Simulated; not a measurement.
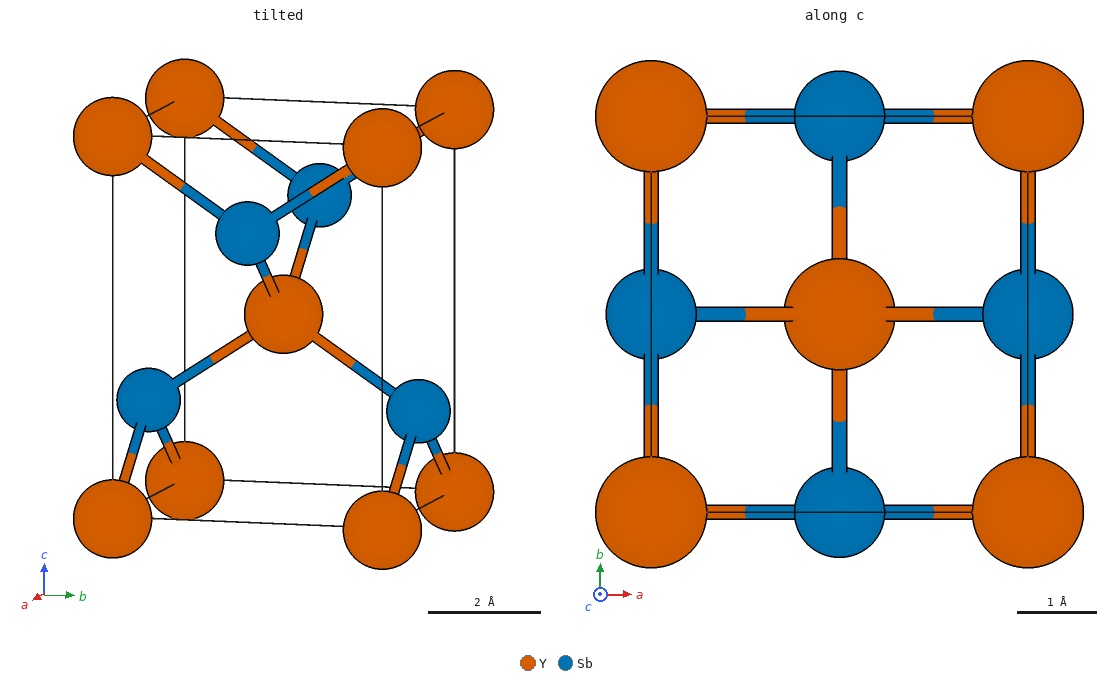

We look at a ball-and-stick model of the crystal slightly off an axis and along the c axis. The parallelepiped is the conventional unit cell.

YSb, space group Imm2 (No. 44), a = 4.782 Å, b = 5.028 Å, c = 6.937 Å, α = 90.00°, β = 90.00°, γ = 90.00°. The model was built from a structure type filled with these elements by a generator (whether the compound takes this form wasn't checked). The cell was then strained or its atoms displaced on purpose. It was run through an electronic-structure code as a DFT input.

This one geometry was computed with an electronic-structure code (DFT, plane waves, PAW) at three levels of theory: HSE06, PBE and r2SCAN. It was relaxed with r2SCAN and then strained.

### How does the band gap change with the level of theory?

PBE: a gap of 1.30 eV, direct; r2SCAN: a gap of 1.59 eV, direct; HSE06: a gap of 1.92 eV, direct.

### Collect the results in a table.

| level | cutoff (eV) | k-mesh of the run's cell | gap (eV) | pressure (GPa) |
| --- | --- | --- | --- | --- |
| HSE06 | 420 | 4×4×4 | 1.92 | -0.1 |
| PBE | 420 | 6×6×6 | 1.30 | 0.2 |
| r2SCAN | 500 | 6×6×6 | 1.59 | -0.1 |

Gaps are taken on the k-mesh, the band path or extra points of each run.

Wall times with 2 atoms in the input: PBE single point, 6.9 s; r2SCAN single point, 13 s; HSE06 single point, 3.1 min. They ran on 4 threads (processor not recorded). Launch command: `dft run input.yaml --threads 4 --pin off --max-ram 3686MiB --backend cpu --events-out ev --progress --plain --runs-dir out`. Each time covers all that its run computed. The program was a development build.
